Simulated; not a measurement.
## Electronic structure of Sr₂ZnCu₂Se₂O₂ in real space

Input

```
crystal:
  lattice:
    - [-2.0452700861, 2.0452700861, 9.2830398483]
    - [2.0452700861, -2.0452700861, 9.2830398483]
    - [2.0452700861, 2.0452700861, -9.2830398483]
  atoms:
    - { symbol: Sr, position: [0.5881456819, 0.5881456819, 0.0] }
    - { symbol: Sr, position: [0.4118543181, 0.4118543181, 0.0] }
    - { symbol: Zn, position: [0.0, 0.0, 0.0] }
    - { symbol: Cu, position: [0.25, 0.75, 0.5] }
    - { symbol: Cu, position: [0.75, 0.25, 0.5] }
    - { symbol: Se, position: [0.8300566232, 0.8300566232, 0.0] }
    - { symbol: Se, position: [0.1699433768, 0.1699433768, 0.0] }
    - { symbol: O, position: [0.0, 0.5, 0.5] }
    - { symbol: O, position: [0.5, 0.0, 0.5] }
basis:
  ecutwfc: 420
kpoints:
  mp_grid: { grid: [12, 12, 12] }
hamiltonian:
  xc: pbesol
scf:
  occupations: { method: gaussian, width: 0.02 }
output:
  forces: true
  stress: true
  eigenvalues: true
  write_density: true
  write_potential: true
  elf: true
  volumetric_format: npy
relax:
  adjacent_minimum: "off"
  f_tol: 0.005
  max_steps: 50
  cell: { stress_tol: 0.05 }
```

Run with:

```sh
dft run input.yaml --threads 4 --pin off --max-ram 10240MiB --backend cpu --events-out ev --progress --plain --runs-dir out
```

Below, planes, directions and counts refer to the conventional cell (a = 4.03 Å, b = 4.03 Å, c = 18.09 Å, α = 90.00°, β = 90.00°, γ = 90.00°).

The fields are those of the relaxed geometry.

Space group I4/mmm; a generated structure, not necessarily the stable one; computed without spin polarisation.

The calculation used DFT PBEsol, scalar-relativistic, plane waves, PAW.

In a PAW calculation such maps are meaningful between the atoms, not at the nuclei.

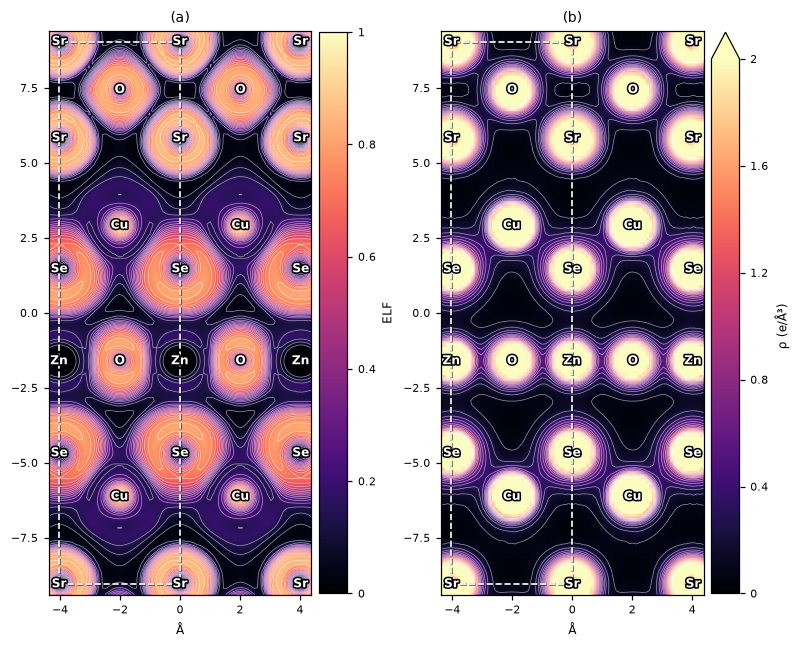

Figure 1. (a) electron localisation function; (b) valence charge density (pseudo) on the (010) plane of the conventional cell.

**Describe what can be read from this map.**

Atoms in the plane: Sr, Zn, Cu, Se and O. Zn–O (2.01 Å): ρ is about 0.55 e/Å³ halfway; the ELF peaks at about 0.80 in the valence shell of O, 0.6 Å from its nucleus, and is about 0.20 at the midpoint (no shared electron pair shows on this line). Cu–Se (2.48 Å): ρ at the midpoint is about 0.4 e/Å³; the ELF is about 0.40 at the midpoint. Sr–O (2.58 Å): ρ at the midpoint is about 0.23 e/Å³; the ELF is about 0.10 at the midpoint; a largely ionic contact. Zn–Se (3.07 Å): ρ is about 0.16 e/Å³ halfway; the ELF is about 0.30 at the midpoint and 0.10 at its lowest between the atoms. Between the atoms the lowest density in this plane is 0.04 e/Å³. The features right at Sr and Cu lie inside the PAW spheres, where the map follows smoothed inner orbitals and isn't to be read closely.

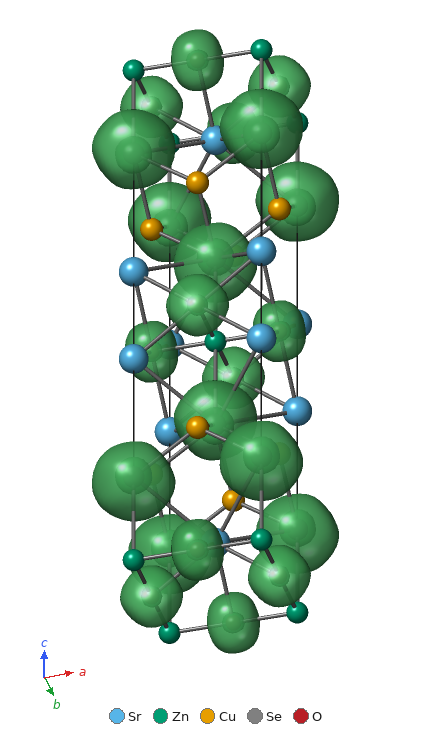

Figure 2. Isosurface of the electron localisation function at 0.65 (green), seen at an oblique angle. Only the valence region is drawn (cores and ρ < 0.01 e/Å³ removed). Sticks mark near contacts.

**Identify the bonds, lone pairs and shells in this picture.**

The surface consists of four regions wrapped around O (the valence shell of each) and four regions wrapped around Se (the valence shell of each), counted in one cell of 18 atoms. Regions shared between cells count once.

**Does the calculation give a band gap?**

It is gapped, with a Kohn–Sham gap of 0.70 eV at the computed k-points (the band edges may lie off the mesh, which would make the gap smaller).

The PBEsol cell relaxation behind this (9 atoms in its input) took 6.5 min on 4 threads of Arm Neoverse V1, with a peak memory of 1.5 GiB. The host was shared, and the program was a development build.
